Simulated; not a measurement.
# Mending a single-point calculation on Si$_{3}$C

System: Si$_{3}$C (R3m, 4 atoms in the cell).
Method of run A: DFT, PBE, plane waves, PAW.

The structure was built on a prototype by a generator. The geometry comes from this level: r2SCAN. Text and figures count atoms from 1; the logs count them from 0 in places.

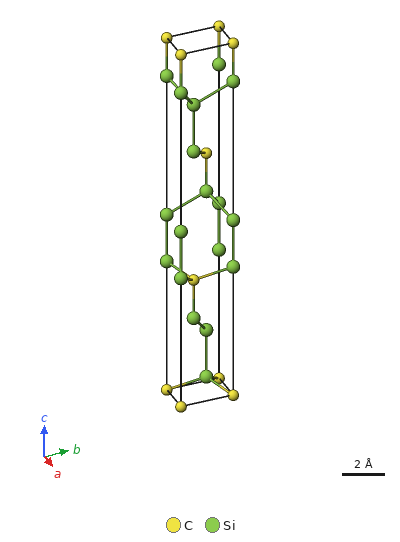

Fig. 1: The structure as given in the input (ball-and-stick view of the cell 3 times as large as that of the calculation, set on its symmetry axes, seen slightly off an axis). Near neighbours in the crystal (not all of them lie inside the picture): C has 4 Si at 1.91 to 2.04 Å; Si has 4 Si at 2.23 to 2.34 Å; Si has 3 C at 2.04 Å and 1 Si at 2.34 Å; Si has 1 C at 1.91 Å and 3 Si at 2.23 Å.

The input, run A:
```yaml
crystal:
  lattice:
    - [1.6986113246, 0.9806937055, 5.8709154094]
    - [-1.6986113246, 0.9806937055, 5.8709154094]
    - [0.0, -1.961387411, 5.8709154094]
  atoms:
    - { symbol: C, position: [0.9989692349, -0.0010307651, -0.0010307651] }
    - { symbol: Si, position: [0.4966196746, 0.4966196746, 0.4966196746] }
    - { symbol: Si, position: [0.3638779033, 0.3638779033, 0.3638779033] }
    - { symbol: Si, position: [0.8905331871, 0.8905331871, 0.8905331871] }
kpoints:
  mp_grid: { grid: [6, 6, 6] }
hamiltonian:
  xc: pbe
scf:
  occupations: { method: fermi_dirac, width: 0.02 }
  n_extra_bands: 0
output:
  forces: true
  stress: true
  eigenvalues: true
```

Launched with:
```bash
dft run input.yaml --threads 4 --pin off --max-ram 3686MiB --backend cpu --events-out ev --progress --plain --runs-dir out
```

Hardware: 4 threads of Arm Neoverse N1, 16 GiB of memory available, shared host.

Output (run A):
```
Error: inconsistent input (scf.n_extra_bands, scf.occupations.method): n_bands = 8 leaves no empty band above the 8 bands per channel that the deck's 16 electrons occupy, and the occupations search for the Fermi level (a smearing at a finite width, or tetrahedra): a level found among occupied bands alone can fill a metal as an insulator; raise scf.n_extra_bands until at least 9 bands are solved (omitted, it auto-derives to 12) (see scf.n_extra_bands in the input reference)
```

### What should be changed in this input?

Settings noted for this run: scf.n_extra_bands = 0. The program refused the input: “inconsistent input (scf.n_extra_bands, scf.occupations.method): n_bands = 8 leaves no empty band above the 8 bands per channel that the deck's 16 electrons occupy, and the occupations search for the Fermi level (a smearing at a finite width, or tetrahedra): a level found among occupied bands alone can fill a metal as an insulator …”

A run of the same system that converges differs from this input as follows (lines with − go, lines with + come):
```diff
-  n_extra_bands: 0
+  n_extra_bands: 5
```

Output, shortened to warnings, some set-up lines, iterations and results (run B):
```
Basis set: ecut = 420 eV, 1147 PW (Γ), FFT grids on a1−a3, a2−a3, a3, exchange–correlation on 48×48×90 points (8 copies of the dense FFT grid, shifted against one another)
Symmetry: 6 space group operations
k-points: 32 of 216 (time reversal used)
Initial density: superposition of atomic densities (neutral atoms: chi_scale 0, normalization atom), corrected by the library's trained network
[...]
SCF iter   1: F=—  HF=-2157.098194 eV  |F-HF|=—  |Δ(HF+E_count)|=         —  Δρ=4.41e-3  dr2=2.74e-2  ethr=1.77e-3  ⟨swp⟩=6.6  Hψ=2959  notcnv=0
SCF iter   2: F=—  HF=-2157.092859 eV  |F-HF|=—  |Δ(HF+E_count)|=   5.33e-3  Δρ=1.15e-3  dr2=8.46e-4  ethr=1.71e-4  ⟨swp⟩=2.2  Hψ=817  notcnv=0  defer=24
SCF iter   3: F=—  HF=-2157.092958 eV  |F-HF|=—  |Δ(HF+E_count)|=   9.81e-5  Δρ=4.72e-4  dr2=1.60e-4  ethr=5.29e-6  ⟨swp⟩=2.2  Hψ=545  notcnv=0  defer=26
SCF iter   4: F=—  HF=-2157.093007 eV  |F-HF|=—  |Δ(HF+E_count)|=   4.93e-5  Δρ=2.26e-4  dr2=5.76e-5  ethr=1.00e-6  ⟨swp⟩=2.1  Hψ=557  notcnv=0  defer=26
SCF iter   5: F=—  HF=-2157.093029 eV  |F-HF|=—  |Δ(HF+E_count)|=   2.20e-5  Δρ=5.17e-5  dr2=1.16e-6  ethr=3.60e-7  ⟨swp⟩=2.2  Hψ=526  notcnv=0  defer=26
SCF iter   6: F=-2157.093030 eV  HF=-2157.093030 eV  |F-HF|=1.79e-9  |Δ(HF+E_count)|=   1.18e-6  Δρ=7.15e-6  dr2=2.35e-8  ethr=6.25e-10  ⟨swp⟩=8.6  Hψ=2428  notcnv=0
SCF 1 converged in 6 iterations: F = -2157.093030 eV  dr2 = 2.35e-8
SCF converged after 6 iterations
Free energy (F): -2157.093030 eV
Harris-Foulkes:  -2157.093030 eV  (|F-HF|=1.79e-9)
Internal energy: -2157.091352 eV  (E = F + TS)
E sigma→0 (E₀):  -2157.092191 eV
Entropy (-TS):   -0.001679 eV (-0.420 meV/atom)
Fermi energy:    8.831322 eV
--- Per-component energies (eV) ---
  E_band       = 35.747838
  E_kinetic    = 212.600137
  E_local      = -175.138948  (includes V_loc(G=0)·N_el)
  E_nonlocal   = 104.139855
  E_hartree    = 54.744457
  E_xc         = -214.980816
  E_vxc        = -201.685082  (∫ρ·V_xc dr)
  E_paw        = -1637.320806  (= ΣΔE_a)
  E_vpaw       = -13.657685  (= ΣTr[D̂ρ^β])
  E_aug_tail   = 0.000024  (compensation charges beyond the density's cutoff)
  E_ewald      = -501.135255
  E_smearing   = -0.001679  (= −TS)
  E_closure    = 0.000000  (closes the sum)
  Σ components = -2157.093030   (vs F -2157.093030, Δ=0.00e0)
--- Forces (eV/Å), atoms counted from 1 ---
  atom   1  C      0.00000000     0.00000000     0.12057217
  atom   2  Si     0.00000000     0.00000000    -0.06190449
  atom   3  Si     0.00000000     0.00000000    -0.12947874
  atom   4  Si     0.00000000     0.00000000     0.07077451
  max |Σ_I F_I| component: 3.66e-5 eV/Å
--- Stress (GPa, compression-positive) ---
        1.923896       0.000000       0.000000
        0.000000       1.923896       0.000000
        0.000000      -0.000000       1.925655
  P = ⅓ Tr σ = 1.9245 GPa (19.245 kbar)
```

The two runs side by side:

```tsv
quantity	run A	run B
outcome	refused	converged
free energy per atom (eV)	–	−539.2733
gap on the mesh (eV)	–	0.00
pressure (GPa)	–	1.92
volume per atom (Å³)	–	14.67
largest force (eV/Å)	–	0.129
SCF iterations	–	6
irreducible k-points	–	32
plane waves at Γ	–	1147
```
